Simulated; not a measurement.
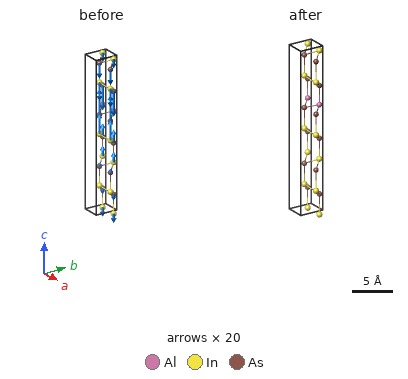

The structure of crystalline AlIn₅As₆ (a generated structure, set up in P3m1) (coarse preliminary run) before (left) and after (right) a relaxation, at one scale. The blue arrows give the displacements (the part carried along by the change of the cell is left out), 20 times their true length.

Style: ball-and-stick. Shown: the cell of the calculation, repeated 2 × 1 × 1 with one cell outlined, slightly off an axis.

All numbers below come from DFT PBE, scalar-relativistic, plane waves, PAW. Set-up: plane-wave cutoff 420 eV; k-point mesh 6 × 6 × 1; occupations gaussian; smearing width 0.1 eV; no spin polarisation; cell and atoms relaxed; force threshold 0.04 eV/Å; at most 70 steps.

Question: Summarise the run.

Answer: Over 3 accepted moves (4 points after the start) the energy falls by 193 meV per atom. The largest force component goes from 1.6 to 0.03 eV/Å. Pressure: 14.21 GPa at the start and 0.04 GPa at the end. The SCF was repeated once at an unchanged geometry on a basis and grid sized afresh for the cell, which shifted the energy by 1.3 meV per atom at most. The atom that moves furthest relative to the cell is an As atom (0.17 Å along +c). Largest moves by element: As 0.17 Å, In 0.14 Å. Al stays in place. Cell: a = b 4.063 → 4.311 Å (+6.1 %), c 20.032 → 21.274 Å (+6.2 %). Volume +19.6 %. Among the contacts that change: As–In 2.502 → 2.689 Å, As–In 2.491 → 2.660 Å, Al–As 2.491 → 2.592 Å, Al–As 2.502 → 2.492 Å. Bond angles that change, for instance: Al–As–In 109.6° → 106.2°, As–Al–As 109.6° → 106.2°, As–Al–As 109.3° → 112.6°. The space group stays P3m1 (No. 156). Cost: 90 s on 1 thread of Intel(R) Xeon(R) Platinum 8375C CPU @ 2.90GHz (Ice Lake) (shared host), peak memory 0.72 GiB.
